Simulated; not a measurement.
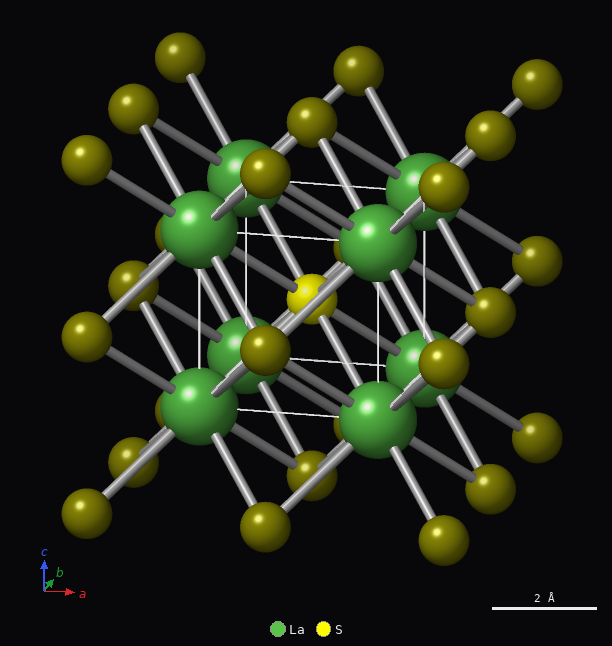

The figure gives a ball-and-stick picture of the atoms, viewed slightly off an axis. The frame is the conventional unit cell; atoms at its boundary are shown with their periodic copies. Bonded atoms from the next cells complete the picture, in fainter colours.

LaS, caesium chloride (CsCl, B2) type, space group Pm-3m (No. 221), a = 3.578 Å, b = 3.578 Å, c = 3.578 Å, α = 90.00°, β = 90.00°, γ = 90.00°. The cell started as a structure type filled with these elements by a generator (whether the compound takes this form wasn't checked). Earlier steps of the study, as a rule a relaxation of our own, may have changed the cell and positions, so they can lie some per cent off the listed ones. It was the input of a calculation with the program.

This one geometry was computed with an electronic-structure code (DFT, plane waves, PAW) at five levels of theory: LDA, PBE, PBEsol, r2SCAN and PBE with spin-orbit coupling.

Which level gives the highest pressure at this volume, and what does that say about its equilibrium volume?

Answer. Highest: PBE (0.0 GPa), r2SCAN (0.3 GPa) and PBE with spin-orbit coupling (0.0 GPa), which points to the largest equilibrium volume. Lowest, with the smallest volume: LDA (-5.8 GPa). Levels within 0.5 GPa of each other can't be told apart.

How does the band gap change with the level of theory?

Answer. All levels give a metal.

Collect the results in a table.

Answer.
| level | cutoff (eV) | k-mesh of the run's cell | gap (eV) | pressure (GPa) |
| --- | --- | --- | --- | --- |
| LDA | 420 | 10×10×10 | metal | -5.8 |
| PBE | 420 | 10×10×10 | metal | 0.0 |
| PBEsol | 420 | 10×10×10 | metal | -3.9 |
| r2SCAN | 500 | 10×10×10 | metal | 0.3 |
| PBE with spin-orbit coupling | 420 | 10×10×10 | metal | 0.0 |

Gaps are taken on the k-mesh, the band path or extra points of each run.

Wall times with 2 atoms in the input: LDA single point, 1.5 s; PBEsol single point, 1.6 s; r2SCAN single point, 4.2 s; PBE single point, 7.1 s; PBE single point with spin-orbit coupling, 9.6 s. They ran on 2 threads of Arm Neoverse V1. Launch command: `dft run input.yaml --threads 2 --pin off --max-ram 2662MiB --backend cpu --events-out ev --progress --plain --runs-dir out`. Each time covers all that its run computed. The hosts were shared with other jobs. The program was a development build.
